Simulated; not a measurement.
System: ThAs (space group F-43m).

How it was computed, with an electronic-structure code: plane-wave density functional theory, PAW datasets, Gaussian smearing 0.05 eV: equation of state, the given cell scaled in volume with shape and atoms relaxed at each volume (as far as symmetry leaves them free); third-order Birch-Murnaghan fit. All runs: no spin polarisation.

PAW set soft_2; k mesh 10×10×10.

Settings that differ: r2SCAN: wave cutoff 500 eV; PBE: wave cutoff 420 eV; V(given) differs: r2SCAN 36.32 Å³/atom, PBE 36.40 Å³/atom.

What does the calculation give for the pressure against V/V(given), with one curve for each functional? The cases: r2SCAN; PBE.

The fitted equilibrium volumes, smallest first, are r2SCAN 36.28, PBE 36.39 Å³/atom. The fitted bulk moduli, smallest first, are PBE 60.9, r2SCAN 64.5 GPa. For r2SCAN, the pressure falls from 2.785 GPa at V/V(given) 0.96 to −3.868 GPa at 1.07, and changes sign near 1.00. For PBE, the pressure falls from 3.865 GPa at V/V(given) 0.945 to −4.717 GPa at 1.100, and changes sign near 1.000.

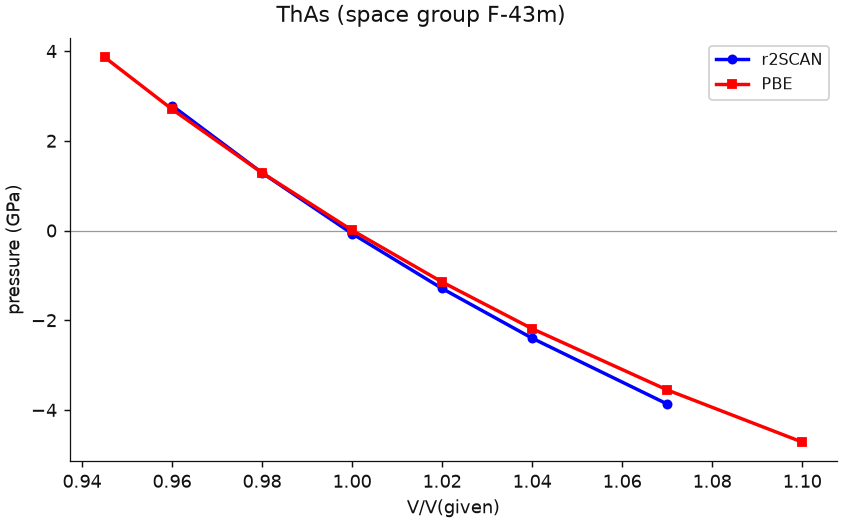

Wall time of the runs with 2 atoms in the input, where recorded: PBE single point (8 runs), 4.6 to 35 s each; r2SCAN single point (6 runs), 20 to 83 s each. They ran on 2 threads (processor not recorded). This isn't a like-for-like benchmark. The program was a development build.
